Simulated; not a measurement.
```xyz
8
Lattice="7.3492 0.0000 0.0000 0.0000 0.0000 -7.3492 0.0000 7.3492 0.0000" Properties=species:S:1:pos:R:3 pbc="T T T"
La    3.6746    0.0000   -3.6746
La    0.0000    3.6746   -3.6746
La    0.0000    0.0000    0.0000
La    3.6746    3.6746    0.0000
Bi    1.8373    1.8373   -5.5119
Bi    5.5119    5.5119   -5.5119
Bi    5.5119    1.8373   -1.8373
Bi    1.8373    5.5119   -1.8373
```

Space group F-43m; started from the zincblende prototype, which need not be the ambient phase.

All numbers below come from an electronic-structure code, DFT, r2SCAN+rVV10, plane waves, PAW.

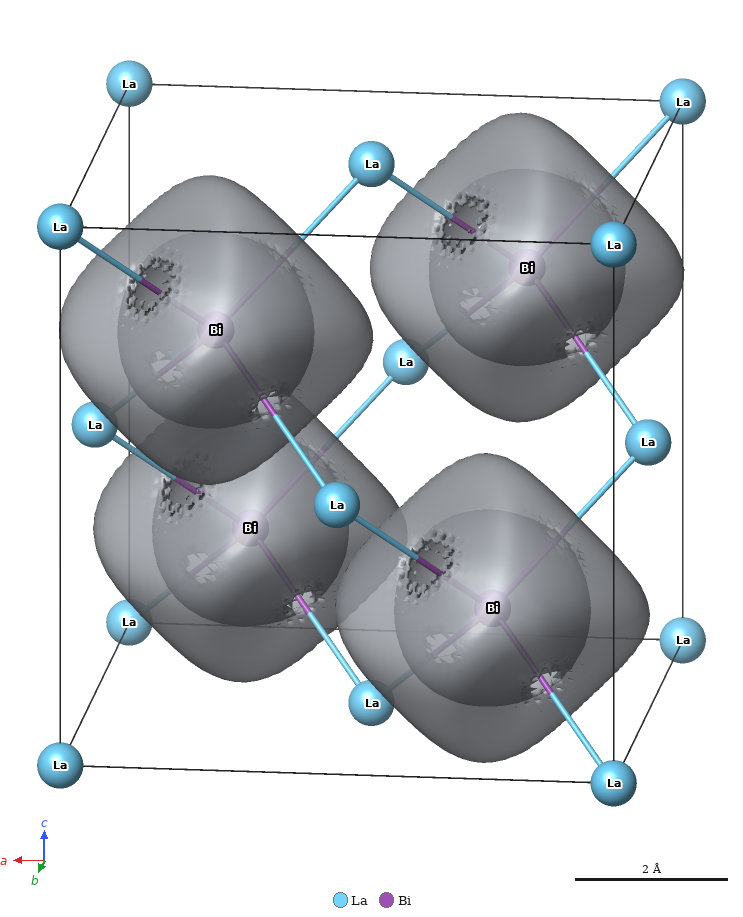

LaBi. Isosurface of the electron localisation function at 0.55 (grey), seen at an oblique angle. Core shells and regions of very low density are left out. Sticks mark near contacts.

Core electrons are frozen (PAW), and the valence fields are smoothed inside the atomic spheres.

**What do the ELF domains correspond to?**

The surface consists of four regions wrapped around Bi (the valence shell of each), counted in one cell of 8 atoms. Regions shared between cells count once. Along the contacts the grid gives the following. La–Bi (3.18 Å): the ELF peaks at about 0.55 in the valence shell of Bi, 1.4 Å from its nucleus, and drops to about 0.25 between the two atoms (no localised pair shows between them).

**Does the calculation give a band gap?**

It is gapped, with a Kohn–Sham gap of 1.4 eV at the computed k-points, an upper bound to the gap of this method.

The r2SCAN+rVV10 single point behind this (2 atoms in its input) took 12 s (wall time) on 2 threads of Arm Neoverse V1, with a peak memory of 0.74 GiB. Command: `dft run input.yaml --threads 2 --pin off --max-ram 2211MiB --backend cpu --events-out ev --progress --plain --runs-dir out`. The host was shared, so the time is rough. The program was a development build.
